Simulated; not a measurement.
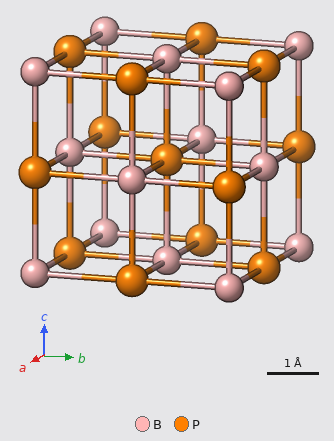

Phonons of a crystal of BP (a generated structure) at a fixed volume, space group Fm-3m (No. 225), at the zone centre. The picture is a ball-and-stick view of the conventional cell (4 times the calculation's cell), seen slightly off an axis. Lengths and directions refer to the drawn axes.

Theory: DFT LDA, scalar-relativistic, plane waves, PAW.

Input
```yaml
crystal:
  lattice:
    - [0.0, 2.0439, 2.0439]
    - [2.0439, 0.0, 2.0439]
    - [2.0439, 2.0439, 0.0]
  atoms:
    - { symbol: B, position: [0.0, 0.0, 0.0] }
    - { symbol: P, position: [0.5, 0.5, 0.5] }
basis:
  ecutwfc: 420
kpoints:
  mp_grid: { grid: [18, 18, 18] }
hamiltonian:
  xc: lda
scf:
  occupations: { method: fermi_dirac, width: 0.15 }
output:
  eigenvalues: true
phonons:
  method: dfpt
  eigenvectors: true
```

Run as
```bash
dft run input.yaml --threads 1 --pin off --max-ram 1228MiB --backend cpu --events-out ev --progress --plain --runs-dir out
```

The frequencies depend somewhat on the k-mesh and the smearing.

Q: List the optical modes.

A: The calculation's cell holds 2 atoms, so there are 3 optical modes, in 1 level. The optical modes span T₁u. No level is unstable.

| level | symmetry | frequency (cm⁻¹) | activity |
| --- | --- | --- | --- |
| 1 | T₁u | 304 | infrared-active |

In this calculation the crystal has no gap, so free carriers would screen its infrared response.

The modes drawn as arrows (one member of each degenerate set):

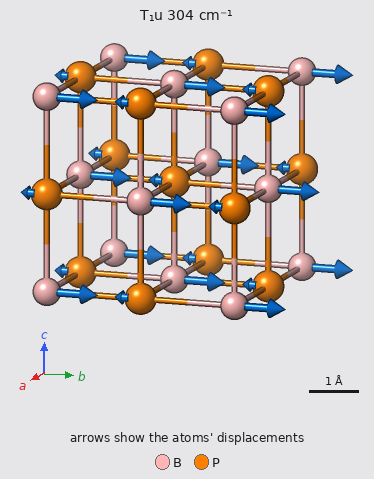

Timing: the LDA phonon run behind this took 26 s of wall time on one thread (processor not recorded). The program was a development build.
